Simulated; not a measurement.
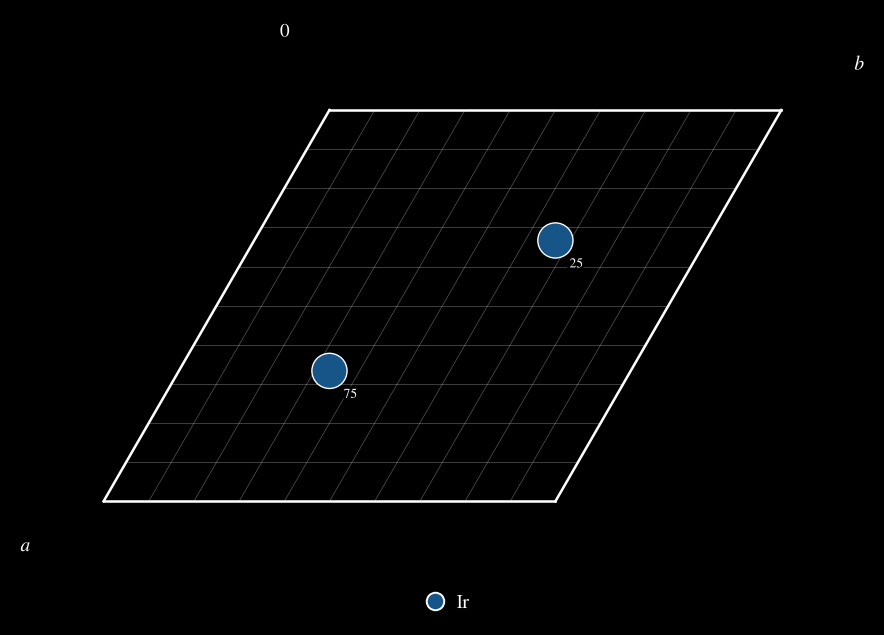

Plan of a unit cell projected along c (a down the page, b across); the numbers are heights in hundredths of c, and atoms on the cell's edges are repeated. The grid marks tenths of a and b. Source: the geometry relaxed with DFT, PBEsol, plane waves (420 eV) with PAW, scalar-relativistic; the starting structure was generated, so it need not be a known form of this composition. Symmetry computed with spglib at a tolerance of 0.002 Å; standard conventional cell.

a = 2.719 Å, b = 2.719 Å, c = 4.413 Å, α = 90.00°, β = 90.00°, γ = 120.00°.

Question: What does the cell contain?

Answer: 2 Ir: Ir, Z = 2.

Question: Which space group?

Answer: No. 194, P6_3/mmc, primitive hexagonal.

Question: Give the independent sites, coordinates to two places.

Answer:
```csv
atom,site,symmetry,x,y,z
Ir,2c,-6m2,0.33,0.67,0.25
```

The PBEsol relaxation behind this (2 atoms in its input) took 6.8 s of wall time on 2 threads of Arm Neoverse V1. The host was shared with other jobs. The program was a development build.
